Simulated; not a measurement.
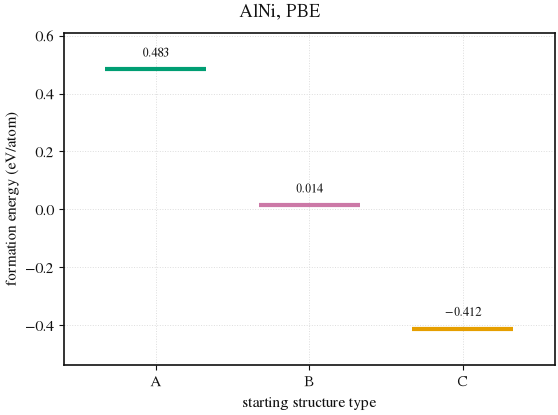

The plot gives the computed formation energy of each starting structure type for AlNi. The labels are replaced by letters. In alphabetical order the cases are: CoSn type; FeO type; zinc blende type.

Method: a formula put on the sites of a structure type, uncorrected energy per atom over the elements' standard states (H N O F Cl as gases), plane-wave PAW DFT, cell and atoms relaxed at 0 K and 0 GPa, spin start parallel or as listed, metals to 4 meV/atom. Level: PBE, no spin polarisation.

- wave cutoff: 420 eV

The names give the starting types; a cell can relax into another structure.

Question: Which letter stands for which starting structure type?

Answer: A: zinc blende type (0.483 eV/atom); B: CoSn type (0.014 eV/atom); C: FeO type (−0.412 eV/atom).

Limits of the calculation: no spin polarisation, a magnetic state may lie lower.

Run times: 3 timed runs behind this (PBE cell relaxation; inputs of 2 to 6 atoms) needed 96 s to 4 min of wall time each, on one thread (processor not recorded). The program was a development build.
